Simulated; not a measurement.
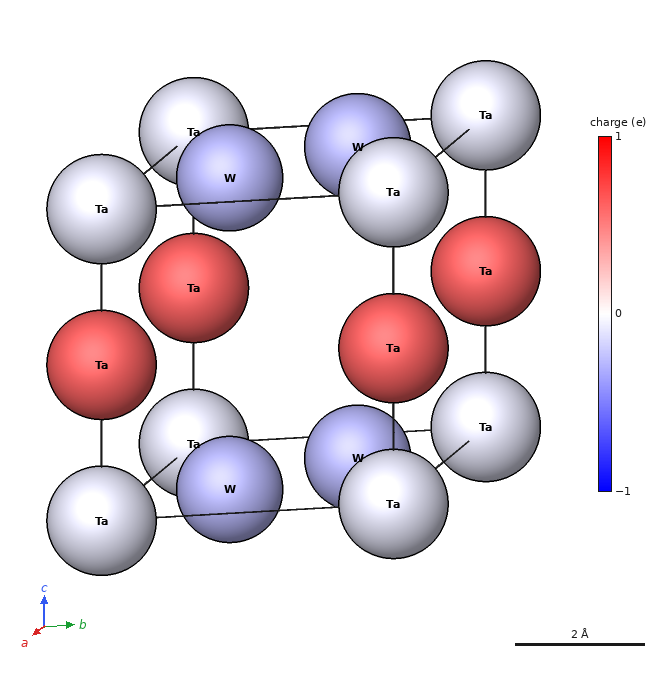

Shown here is a spheres-only view of the crystal, taken slightly off an axis. The lines enclose the simulation cell; boundary atoms appear with their images. The atoms of this TaW cell are coloured by their Bader charge.

All computed values are from DFT PBE, scalar-relativistic, plane waves, PAW. Settings: a 420 eV plane-wave basis, k-mesh 12×12×10, Gaussian smearing of 0.1 eV, no spin polarisation.

Give the charges by element.

Most positive: Ta; most negative: W. Charges: about Ta -0.1 to +0.6 e; W -0.3 e.

The structure was taken from a random cell made by a generator, so it need not be a real form of the compound. Earlier steps of the study, as a rule a relaxation of our own, may have changed the cell and positions, so they can lie some per cent off the listed ones. An electronic-structure calculation with the program was run on it.

Cost: the PBE single point behind this (4 atoms in its input) took 3.5 min of wall time on one thread of Intel Xeon at 2.5 GHz (Skylake/Cascade Lake), with a peak memory of 0.69 GiB. The host was shared with other jobs. The program was a development build.
